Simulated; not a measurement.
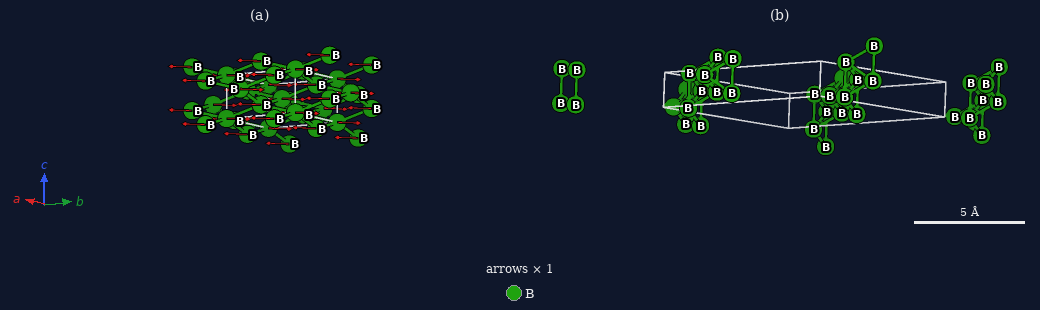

The structure of a crystal of B (a generated structure, set up in I4_1/amd) before (left) and after (right) a relaxation, at one scale. The red arrows give the displacements (the part carried along by the change of the cell is left out), at their true length.

A ball-and-stick model of the conventional cell (2 times the calculation's cell), seen from a free direction. Lengths and directions refer to the drawn axes.

Phase: beta-Sn type.

Theory: DFT, BLYP, plane waves (420 eV) with PAW, scalar-relativistic.

Input file:
```yaml
crystal:
  lattice:
    - [-1.8471104345, 1.8471104345, 1.0085222972]
    - [1.8471104345, -1.8471104345, 1.0085222972]
    - [1.8471104345, 1.8471104345, -1.0085222972]
  atoms:
    - { symbol: B, position: [0.0, 0.0, 0.0] }
    - { symbol: B, position: [0.75, 0.25, 0.5] }
hamiltonian:
  xc: blyp
  pseudopotentials:
    kind: paw
    paw:
      B: "pseudopotentials/B.paw"
basis:
  ecutwfc: 420
  fft_grid_basis: typed
kpoints:
  mp_grid: { grid: [17, 17, 12], shift: [0, 0, 0] }
magnetization:
  spin_polarized: false
scf:
  occupations: { method: fermi_dirac, width: 0.1 }
relax:
  max_steps: 60
  f_tol: 0.01
  cell: {}
```

> Summarise the run.

The relaxation stopped without meeting its thresholds, so the last structure isn't shown to be converged. The largest moves relative to the cell, 1.18 Å, are those of B1 and B2. B2 goes along [1 −1 0]. The volume changes by +126.3 %, with a = b 3.694 → 7.297 Å (+97.5 %), c 2.017 → 1.601 Å (−20.6 %), α 90.0° → 83.7°, β 90.0° → 83.7°, γ 90.0° → 130.8°. Among the contacts that change: B1–B2 1.915 → 5.865 Å, B1–B2 (another image) 2.388 → 1.924 Å, B1–B1 2.017 → 1.601 Å, B1–B2 (another image) 1.915 → 1.924 Å. New bonds form: B1–B2 (another periodic image) (2.39 → 1.92 Å). Bonds break: B1–B2 (1.91 → 5.86 Å). Among the angles between lasting bonds that change: B2–B1–B2 94.0° → 120.5°. The space group (tolerance 0.01 Å) goes from I4_1/amd (No. 141) to Cmcm (No. 63). After 51 accepted moves (59 points after the start) the energy has fallen by 1162 meV per atom. The largest force component goes from 0.0021 to 0.0017 eV/Å. The pressure goes from 3.81 to 0.04 GPa. The line search rejected the trial step at point 23 of the run, counted from 0. The SCF was repeated 7 times at an unchanged geometry on a basis and grid sized afresh for the cell, which shifted the energy by 70.3 meV per atom at most. Cost: 4.7 min on 2 threads of Arm Neoverse V1, on a shared host, peak memory 0.57 GiB.
